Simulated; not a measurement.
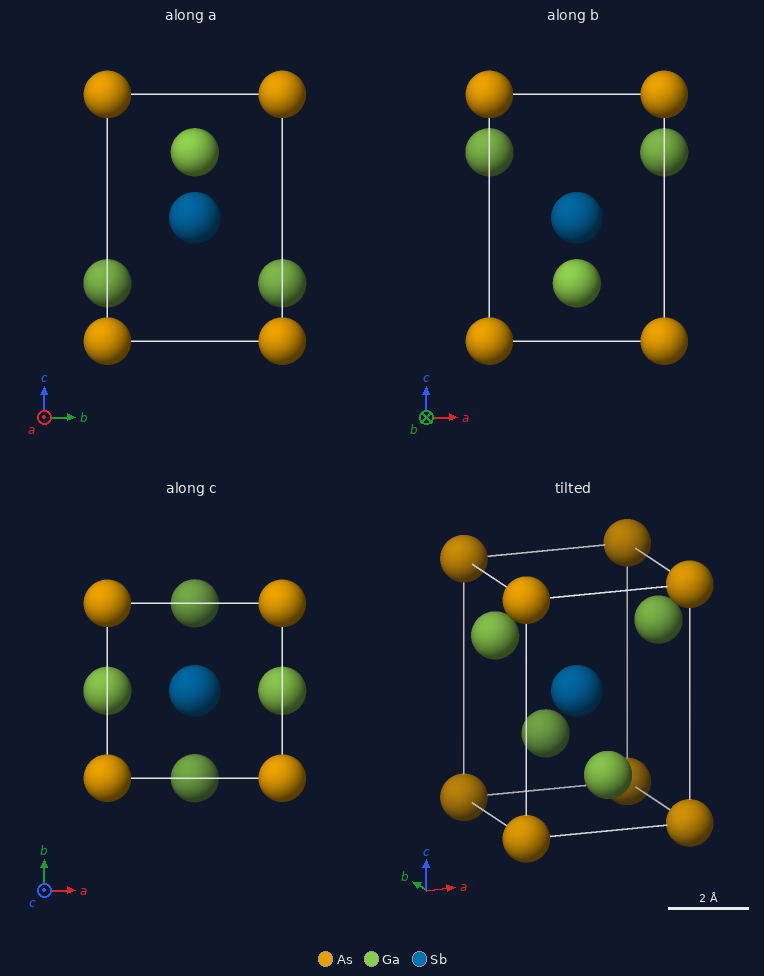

Shown here is a spheres-only view of the crystal, taken along the a axis, along the b axis, along the c axis and slightly off an axis. The conventional unit cell is outlined; an atom on or near a face, edge or corner is repeated at each equivalent position.

Lattice parameters: a = 4.4111 Å, b = 4.4111 Å, c = 6.2253 Å, α = 90.000°, β = 90.000°, γ = 90.000°.

**Convert the drawing into a CIF in P1 with every atom of the cell, with free fractional coordinates to two decimals.**

```cif
data_structure
_symmetry_space_group_name_H-M 'P 1'
_symmetry_Int_Tables_number 1
_cell_length_a 4.4111
_cell_length_b 4.4111
_cell_length_c 6.2253
_cell_angle_alpha 90.000
_cell_angle_beta 90.000
_cell_angle_gamma 90.000
_cell_volume 121.13
loop_
_atom_site_label
_atom_site_type_symbol
_atom_site_fract_x
_atom_site_fract_y
_atom_site_fract_z
_atom_site_occupancy
As1 As 0.00 0.00 0.00 1
Ga1 Ga 0.00 0.50 0.77 1
Sb1 Sb 0.50 0.50 0.50 1
Ga2 Ga 0.50 0.00 0.23 1
```

The initial geometry was a structure type filled with these elements by a generator (whether the compound takes this form wasn't checked). The cell was then strained or its atoms displaced on purpose. The program was used for an electronic-structure calculation on it.

At this level of theory the cell isn't at rest (stretched, at -7 GPa), so its distances can differ from those at equilibrium, the more so the softer the solid.

Time and hardware: the r2SCAN single point behind this (4 atoms in its input) took 10 s of wall time on 4 threads (processor not recorded). The program was a development build.
